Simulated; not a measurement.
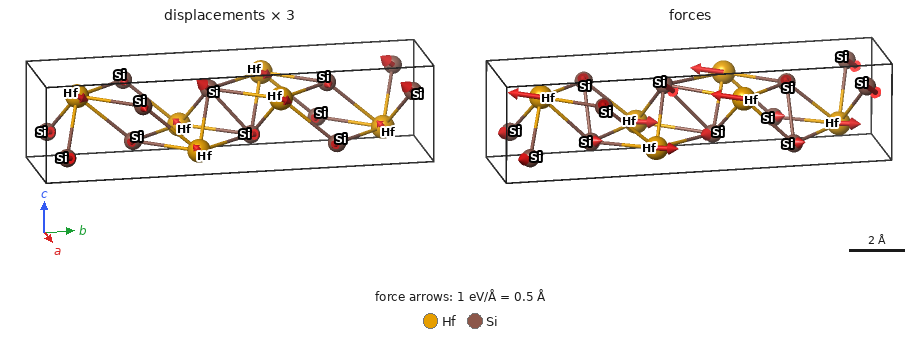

Left: a crystal of HfSi2 (built on the ZrSi2 type), with red arrows for the displacements applied to it (without the part that the change of the cell carries along). Right: the displaced structure with the computed forces. Besides, the cell is strained by +0.7 % in a general direction near c, −0.6 % along [3 1 −1], −1.7 % in a general direction near [3 −1 2] (volume −1.6 %). Style: ball-and-stick. Shown: the conventional cell (2 times the calculation's cell), slightly off an axis. Lengths and directions refer to the drawn axes.

Method: DFT PBE, scalar-relativistic, plane waves, PAW. Settings: plane-wave cutoff 420 eV; k-point mesh 8 × 8 × 8; occupations gaussian; smearing width 0.05 eV; no spin polarisation.

Describe the distortion and the response.

Answer. Atoms are displaced by up to 0.25 Å (root mean square over those that move 0.16 Å) relative to the cell. No relaxation follows. Some distances before and after: Si–Si 2.420 → 2.526 to 2.759 Å, Hf–Si 2.968 → 3.079 to 3.245 Å, Hf–Si 2.797 → 2.609 to 2.818 Å, Hf–Si 2.701 → 2.516 to 2.789 Å. The space group (tolerance 0.01 Å) goes from Cmcm (No. 63) to P1 (No. 1). The energy rises by 138 meV per atom. The pressure goes from 0.0 to 5.7 GPa. The principal stresses (compression positive) are 11.8 GPa roughly along [3 −1 3], 3.4 GPa roughly along [1 0 −1], 2.0 GPa along [2 1 2]. The largest force is 2.5 eV/Å, on a Hf atom. The forces mostly point back along the displacements (cosine −0.88). It is metallic before and after.

Wall time of the runs with 6 atoms in the input: PBE single point, 13 s; PBE cell relaxation, 23 s. They ran on 4 threads of Intel Xeon 6975P-C (Granite Rapids). Launch command: `dft run input.yaml --threads 4 --pin off --max-ram 7168MiB --backend cpu --events-out ev --progress --plain --runs-dir out`. This isn't a like-for-like benchmark. The hosts were shared, so the times are rough. The program was a development build.
